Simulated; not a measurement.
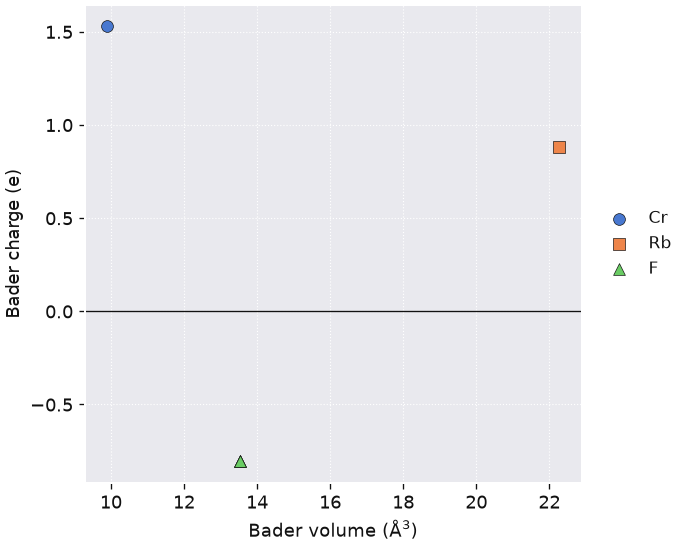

Bader charges of the atoms (positive: electrons lost), against the volumes of their basins.

System: RbCrF$_{3}$, space group Pm-3m (No. 221), 5 atoms in the cell.

```xyz
5
Lattice="4.1747 0.0000 0.0000 0.0000 4.1747 0.0000 0.0000 0.0000 4.1747" Properties=species:S:1:pos:R:3 pbc="T T T"
Cr    0.0000    0.0000    0.0000
F     2.0874    0.0000    0.0000
F     0.0000    2.0874    0.0000
F     0.0000    0.0000    2.0874
Rb    2.0874    2.0874    2.0874
```

Level of theory: DFT with PBE, PAW plane waves, spin-polarised, 6×6×6 k mesh, 420 eV cutoff.

### Which way does charge flow, and how much?

The Bader charges are Cr +1.53 e, Rb +0.88 e and F −0.80 e. Summed over the cell, Cr gives up most (1.5 e) and F takes most (2.4 e).

### Which atoms take the most room?

Rb has the largest basins, 22.3 Å³ on average, and Cr the smallest, 9.9 Å³.

The structure was built from a prototype or by substitution, so it need not be a known phase.

The run behind this (5 atoms in its input) took 63 s on one thread (processor not recorded). The program was a development build.
